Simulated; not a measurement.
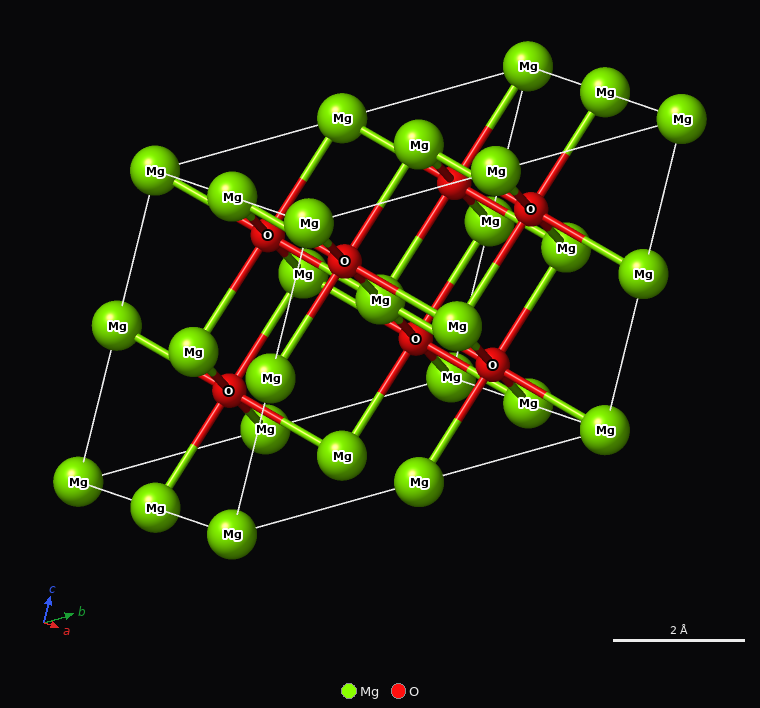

The input geometry (ball-and-stick view of the reduced cell, seen slightly off an axis). An atom can appear more than once, as a periodic image.

## Mg₈O₇: density-of-states calculation

System: Mg₈O₇ (15 atoms in the cell).
Method: DFT PBE, scalar-relativistic, plane waves, PAW, no spin polarisation.

The structure was built on a prototype by a generator; it need not be a known phase. It belongs to a series of runs on one base structure; here: 1 of 8 O atoms taken out at random, relaxed.

### Input
```yaml
crystal:
  lattice:
    - [-4.275172, 4.275081, 0.001177]
    - [0.0009, 4.274803, -4.274667]
    - [-4.275764, -0.00177, -4.275537]
  atoms:
    - { symbol: Mg, position: [0.0010498723, 0.9997291667, 0.498041063] }
    - { symbol: Mg, position: [0.0011322785, 0.5013607268, 0.4979618811] }
    - { symbol: Mg, position: [0.001033272, 0.9997299423, 0.9996872242] }
    - { symbol: Mg, position: [0.0001812218, 0.5005965048, 0.9988642089] }
    - { symbol: Mg, position: [0.5002447731, 0.0006138905, 0.4987053424] }
    - { symbol: Mg, position: [0.4993771824, 0.5014833981, 0.4978969905] }
    - { symbol: Mg, position: [0.4993960356, 0.9996541658, 0.9995784967] }
    - { symbol: Mg, position: [0.4992750085, 0.5014828482, 0.9997075034] }
    - { symbol: O, position: [0.2501163574, 0.7505865784, 0.7488595832] }
    - { symbol: O, position: [0.2501244409, 0.2506191521, 0.7488009577] }
    - { symbol: O, position: [0.2500900445, 0.7506617774, 0.2487962225] }
    - { symbol: O, position: [0.2501152524, 0.250584012, 0.2488134078] }
    - { symbol: O, position: [0.7500657981, 0.750602425, 0.7487882204] }
    - { symbol: O, position: [0.7500730798, 0.750614633, 0.2488017826] }
    - { symbol: O, position: [0.7499825186, 0.2507037489, 0.2488178522] }
basis:
  ecutwfc: 420
kpoints:
  mp_grid: { grid: [5, 5, 5] }
hamiltonian:
  xc: pbe
scf:
  occupations: { method: gaussian, width: 0.02 }
  n_extra_bands: 8
output:
  forces: true
  stress: true
  eigenvalues: true
  populations: true
  dos:
    method: { smearing: { sigma: 0.1, scheme: gaussian } }
    projected: true
    de: 0.02
  write_density: true
  write_potential: true
  elf: true
  volumetric_format: npy
```

Command:
```bash
dft run input.yaml --threads 4 --pin off --max-ram 9216MiB --backend cpu --events-out ev --progress --plain --runs-dir out
```

### The program's output
```
scf.n_extra_bands = 8 over 61 filled bands (N_el = 122.0): the run solves 69 bands
Engine: dft, x86_64-unknown-linux-gnu
Pseudopotentials: kind: paw
Pseudopotential: Mg, paw, valence charge 10, recommended cutoff 420 eV (normal), Mg.paw
Pseudopotential: O, paw, valence charge 6, recommended cutoff 420 eV (normal), O.paw
Functional definition: PBE
  parameter kappa = 0.804
  parameter beta = 0.06672455060314922
  exchange = pbe_x(kappa = kappa, mu = beta*pi^2/3)
  correlation = pbe_c(beta = beta)
Crystal: 15 atoms, lattice volume = 156.346 Å³
Basis set: ecut = 420 eV, 3119 PW (Γ), exchange–correlation on 90×90×90 points (8 copies of the dense FFT grid, shifted against one another)
Bands: 69, of which v1, the nominal top of the filled ones, is band 61 counted from 1 (60 counted from 0)
Symmetry: 1 space group operations
Space group: P1 (ITA 1), of the structure as read, at distance tolerance 5.4e-5 Å
k-points: 63 of 125 (time reversal used)
Non-local potential: Mg, projectors of the file, l = 0: 3, l = 1: 2, l = 2: 1
Non-local potential: O, projectors of the file, l = 0: 2, l = 1: 2, l = 2: 1
PAW form: soft (Blöchl's): semilocal exchange-correlation on the pseudo side does not see the compensation charge
PAW one-centre angular grid: Mg, 110 points (default); XC on 64 Gauss nodes
PAW one-centre angular grid: O, 110 points (default); XC on 64 Gauss nodes
Initial density: superposition of atomic densities (neutral atoms: chi_scale 0, normalization atom), corrected by the library's trained network
Initial wavefunctions: pseudopotential atomic-orbital guess
Functional: x = pbe(κ = 0.804, μ = 0.2195149727645171), c = pbe(β = 0.06672455060314922)
SCF iter   1: F=—  HF=-19381.564371 eV  |F-HF|=—  |Δ(HF+E_count)|=         —  Δρ=4.86e-3  dr2=3.57e-2  ethr=1.77e-3  ⟨swp⟩=6.7  Hψ=18253  notcnv=0
preconditioner: auto → Resta (q_TF=auto, 2.618 Å⁻¹)  ε∞=3.9  [insulator: Δε(μ)=2.483 eV  Ē_g=13.255 eV  σ=0.020 eV  W_gap=1.00  n_scr=58 (ndim 8)  ℏωp=22.6 eV  f_vac=0.000  D(μ)=0.00/eV (n_scr^D=0)  ε∞_Penn≈3.9]
SCF iter   2: F=—  HF=-19381.555878 eV  |F-HF|=—  |Δ(HF+E_count)|=   8.49e-3  Δρ=2.30e-3  dr2=6.95e-3  ethr=2.92e-5  ⟨swp⟩=2.0  Hψ=6548  notcnv=0  defer=221
SCF iter   3: F=—  HF=-19381.554231 eV  |F-HF|=—  |Δ(HF+E_count)|=   1.65e-3  Δρ=9.98e-4  dr2=2.27e-3  ethr=5.70e-6  ⟨swp⟩=2.0  Hψ=5328  notcnv=0  defer=221
SCF iter   4: F=—  HF=-19381.553403 eV  |F-HF|=—  |Δ(HF+E_count)|=   8.28e-4  Δρ=2.33e-4  dr2=7.89e-5  ethr=1.86e-6  ⟨swp⟩=2.0  Hψ=5723  notcnv=0  defer=221
SCF iter   5: F=—  HF=-19381.553478 eV  |F-HF|=—  |Δ(HF+E_count)|=   7.51e-5  Δρ=1.12e-4  dr2=1.39e-5  ethr=6.46e-8  ⟨swp⟩=2.0  Hψ=5947  notcnv=0  defer=221
SCF iter   6: F=—  HF=-19381.553475 eV  |F-HF|=—  |Δ(HF+E_count)|=   2.63e-6  Δρ=1.70e-5  dr2=5.15e-7  ethr=1.14e-8  ⟨swp⟩=2.0  Hψ=5909  notcnv=0  defer=221
SCF iter   7: F=-19381.553475 eV  HF=-19381.553475 eV  |F-HF|=1.73e-8  |Δ(HF+E_count)|=   1.65e-8  Δρ=5.49e-6  dr2=5.96e-8  ethr=8.20e-11  ⟨swp⟩=12.7  Hψ=28643  notcnv=0
SCF 1 converged in 7 iterations: F = -19381.553475 eV  dr2 = 5.96e-8
  greatest PAW one-centre occupation: 1.000 electrons in one spin orbital (limit 2), on the Mg atom at site 4 (counted from 0), in its partial waves of l = 0
SCF converged after 7 iterations
Free energy (F): -19381.553475 eV
Harris-Foulkes:  -19381.553475 eV  (|F-HF|=1.73e-8)
Internal energy: -19381.553475 eV  (E = F + TS)
E sigma→0 (E₀):  -19381.553475 eV
Fermi energy:    11.257099 eV
--- Per-component energies (eV) ---
  E_band       = -2477.324351
  E_kinetic    = 1858.501150
  E_local      = -13237.157589  (includes V_loc(G=0)·N_el)
  E_nonlocal   = 1094.774330
  E_hartree    = 4626.330472
  E_xc         = -763.380301
  E_vxc        = -978.346174  (∫ρ·V_xc dr)
  E_paw        = -3443.172624  (= ΣΔE_a)
  E_vpaw       = -467.775149  (= ΣTr[D̂ρ^β])
  E_aug_tail   = 0.017007  (compensation charges beyond the density's cutoff)
  E_ewald      = -9517.465919
  E_smearing   = -0.000000  (= −TS)
  E_closure    = 0.000000  (closes the sum)
  Σ components = -19381.553475   (vs F -19381.553475, Δ=0.00e0)
--- Forces (eV/Å), atoms counted from 1 ---
  atom   1  Mg     0.00433267    -0.00077608     0.01438228
  atom   2  Mg     0.00342488     0.01118676    -0.00374025
  atom   3  Mg    -0.01098279     0.00026433    -0.00120753
  atom   4  Mg     0.00242444    -0.00158001     0.00344033
  atom   5  Mg    -0.00000482    -0.00378450    -0.00252035
  atom   6  Mg     0.01239922    -0.00412451    -0.00246593
  atom   7  Mg     0.00278858    -0.01210268    -0.00631893
  atom   8  Mg     0.00224151    -0.00078179    -0.00906718
  atom   9  O      0.00016417     0.00120769     0.00128152
  atom  10  O     -0.00106301     0.00058283     0.00005204
  atom  11  O     -0.00191593    -0.00090840     0.00008448
  atom  12  O     -0.00080318     0.00156453    -0.00010697
  atom  13  O     -0.00406140     0.00342210     0.00083473
  atom  14  O     -0.00339069     0.00288586     0.00124372
  atom  15  O     -0.00555228     0.00294435     0.00410847
  max |Σ_I F_I| component: 1.38e-6 eV/Å
--- Stress (GPa, compression-positive) ---
       -0.080637      -0.044458       0.008968
       -0.044458      -0.077605      -0.061431
        0.008968      -0.061431      -0.073536
  P = ⅓ Tr σ = -0.0773 GPa (-0.773 kbar)
--- Band table (eV; the first three rows and the last of 63) ---
  k-point 0: bands = ["-65.3703", "-65.3650", "-65.3629", "-65.3627", "-65.3627", "-65.3618", "-65.3604", "-65.3604", "-32.1697", "-32.1651", "-32.1649", "-32.1648", "-32.1568", "-32.1568", "-32.1568", "-32.1247", "-32.1246", "-32.1245", "-32.1151", "-32.1150", "-32.1150", "-32.1118", "-32.1117", "-32.1029", "-32.1028", "-32.1027", "-32.0984", "-32.0983", "-32.0982", "-32.0954", "-32.0953", "-32.0952", "-9.8357", "-8.7577", "-8.7571", "-8.7563", "-8.7072", "-8.5491", "-8.5490", "2.6682", "2.8378", "2.8385", "2.8393", "3.6181", "3.6190", "3.6198", "5.7901", "5.7921", "5.7935", "6.0062", "6.0077", "6.0097", "6.4654", "6.4655", "6.4664", "6.4711", "6.4717", "6.9010", "6.9027", "6.9050", "7.8723", "12.6433", "14.7550", "14.7573", "14.7589", "15.5768", "15.5796", "15.5837", "16.1704"]
  k-point 1: bands = ["-65.3696", "-65.3651", "-65.3631", "-65.3627", "-65.3625", "-65.3620", "-65.3606", "-65.3606", "-32.1664", "-32.1618", "-32.1617", "-32.1586", "-32.1543", "-32.1540", "-32.1539", "-32.1261", "-32.1247", "-32.1246", "-32.1160", "-32.1159", "-32.1137", "-32.1136", "-32.1135", "-32.1067", "-32.1041", "-32.1040", "-32.1020", "-32.0999", "-32.0997", "-32.0996", "-32.0961", "-32.0960", "-9.7468", "-8.8653", "-8.7400", "-8.7393", "-8.7153", "-8.5718", "-8.5716", "2.8540", "2.9921", "2.9930", "3.0927", "3.5446", "3.7807", "3.7815", "5.5838", "5.5856", "5.6923", "5.8525", "6.0047", "6.0065", "6.1701", "6.1709", "6.2464", "6.3967", "6.4743", "6.4762", "6.8494", "6.8515", "8.4652", "12.9574", "14.1642", "14.8251", "14.8257", "15.5132", "15.5865", "15.5878", "16.5402"]
  k-point 2: bands = ["-65.3680", "-65.3661", "-65.3632", "-65.3627", "-65.3622", "-65.3618", "-65.3612", "-65.3610", "-32.1594", "-32.1543", "-32.1542", "-32.1520", "-32.1499", "-32.1499", "-32.1414", "-32.1259", "-32.1255", "-32.1254", "-32.1199", "-32.1197", "-32.1193", "-32.1163", "-32.1142", "-32.1141", "-32.1093", "-32.1090", "-32.1089", "-32.1041", "-32.0996", "-32.0995", "-32.0978", "-32.0977", "-9.5147", "-9.1356", "-8.7199", "-8.6924", "-8.6918", "-8.6282", "-8.6279", "3.1789", "3.3226", "3.3234", "3.4397", "3.8488", "4.1205", "4.1214", "4.9984", "5.2193", "5.2204", "5.2876", "5.5132", "5.5138", "6.0109", "6.0734", "6.0753", "6.2195", "6.4890", "6.4912", "6.7533", "6.7552", "9.3684", "12.4723", "14.5141", "14.6541", "14.6567", "15.3068", "16.3596", "16.3613", "16.8279"]
  k-point 62: bands = ["-65.3671", "-65.3660", "-65.3638", "-65.3632", "-65.3620", "-65.3619", "-65.3611", "-65.3610", "-32.1550", "-32.1500", "-32.1498", "-32.1475", "-32.1470", "-32.1460", "-32.1345", "-32.1334", "-32.1288", "-32.1280", "-32.1250", "-32.1240", "-32.1191", "-32.1183", "-32.1148", "-32.1101", "-32.1097", "-32.1093", "-32.1073", "-32.1063", "-32.1038", "-32.1021", "-32.1004", "-32.0971", "-9.3734", "-9.1788", "-8.8866", "-8.7294", "-8.6878", "-8.5940", "-8.5853", "3.3462", "3.5055", "3.5616", "3.6279", "3.9564", "4.3217", "4.3467", "4.5627", "4.7258", "4.9585", "5.3003", "5.4016", "5.7003", "5.9602", "6.0123", "6.0699", "6.1548", "6.2836", "6.4350", "6.4676", "6.7008", "9.7385", "12.6008", "13.7584", "14.4058", "15.1492", "15.6051", "16.5921", "16.8902", "16.9754"]
--- Löwdin populations: 15 sites ---
  site symbol       q [e]
     0     Mg      8.6174
     1     Mg      8.6172
     2     Mg      8.6172
     3     Mg      8.4714
     4     Mg      8.4714
     5     Mg      8.6173
     6     Mg      8.6173
     7     Mg      8.6171
     8      O      7.3935
     9      O      7.3934
    10      O      7.4152
    11      O      7.3935
    12      O      7.3934
    13      O      7.3935
    14      O      7.3934
  spilling = 0.012933 (of n_electrons = 122.000000)
```

### File populations.tsv
```
# site	symbol	l	j	q
# orbitals = lowdin
# n_electrons = 122.000000
# spilling = 0.012933
0	Mg	0_2S	-	1.996517
0	Mg	0_3S	-	0.621088
0	Mg	1_2P	-	5.999837
1	Mg	0_2S	-	1.996517
1	Mg	0_3S	-	0.620820
1	Mg	1_2P	-	5.999837
2	Mg	0_2S	-	1.996517
2	Mg	0_3S	-	0.620815
2	Mg	1_2P	-	5.999837
3	Mg	0_2S	-	1.996923
3	Mg	0_3S	-	0.474640
3	Mg	1_2P	-	5.999862
4	Mg	0_2S	-	1.996922
4	Mg	0_3S	-	0.474604
4	Mg	1_2P	-	5.999862
5	Mg	0_2S	-	1.996516
5	Mg	0_3S	-	0.620899
5	Mg	1_2P	-	5.999837
6	Mg	0_2S	-	1.996516
6	Mg	0_3S	-	0.620923
6	Mg	1_2P	-	5.999837
7	Mg	0_2S	-	1.996516
7	Mg	0_3S	-	0.620720
7	Mg	1_2P	-	5.999837
8	O	0_2S	-	1.874167
8	O	1_2P	-	5.519288
9	O	0_2S	-	1.874174
9	O	1_2P	-	5.519244
10	O	0_2S	-	1.866772
10	O	1_2P	-	5.548475
11	O	0_2S	-	1.874161
11	O	1_2P	-	5.519311
12	O	0_2S	-	1.874171
12	O	1_2P	-	5.519272
13	O	0_2S	-	1.874148
13	O	1_2P	-	5.519332
14	O	0_2S	-	1.874160
14	O	1_2P	-	5.519290
```

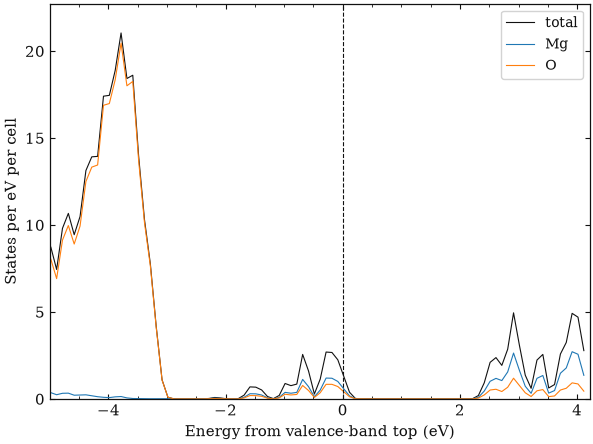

Density of states (projected on Löwdin-orthogonalised atomic shells), with energies from the valence-band top. There is a gap of 2.43 eV on the k-point mesh.

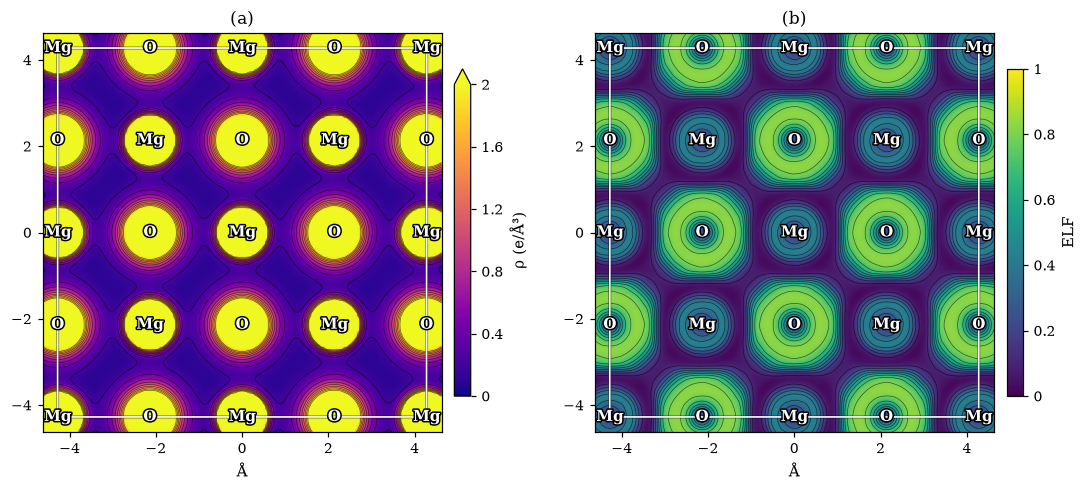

(a) valence electron density; (b) ELF on the (100) plane of the conventional cell. Atoms in the plane: Mg and O. Away from the nuclei the density in this plane falls to 0.11 e/Å³ at its lowest. The fields are those of the smooth PAW valence density.

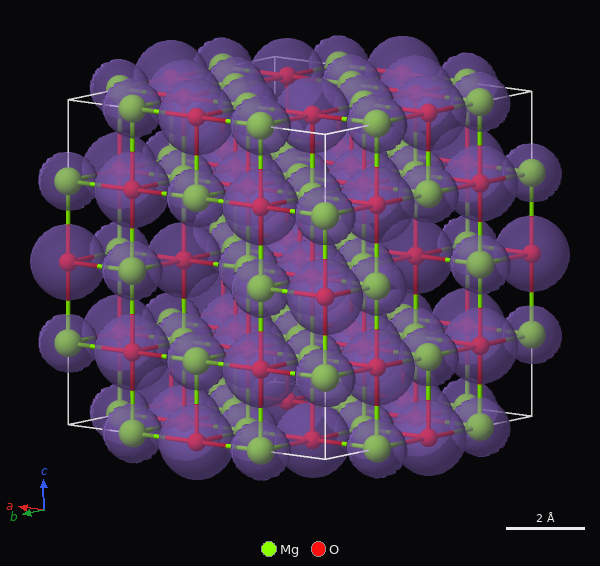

Isosurface of the valence pseudo-density at 0.4 e/Å³ (purple), seen at an oblique angle. Sticks mark near contacts. The outline is the cell set on symmetry axes. At this value the density breaks into separate islands; it holds about 85 % of the electrons treated as valence (semicore included). It is pinched off along the Mg–O (2.13 Å) contacts. On the grid the lowest density along these lines, outside the cores, is 0.27 e/Å³ (Mg–O, 2.13 Å).

### Summary

```tsv
quantity	value
outcome	converged
space group (tolerance 0.01 Å)	Fm-3m (225)
electrons treated	122
free energy	−19381.5535 eV
Fermi energy	11.257 eV
gap on the k-point mesh	2.43 eV
pressure	−0.08 GPa
largest force (length of the vector)	0.015 eV/Å
hardware	4 threads of Intel Xeon (Sapphire Rapids), 32 GiB of memory available, shared host
wall time	19 s (CPU time 74 s)
peak memory	0.88 GiB
```
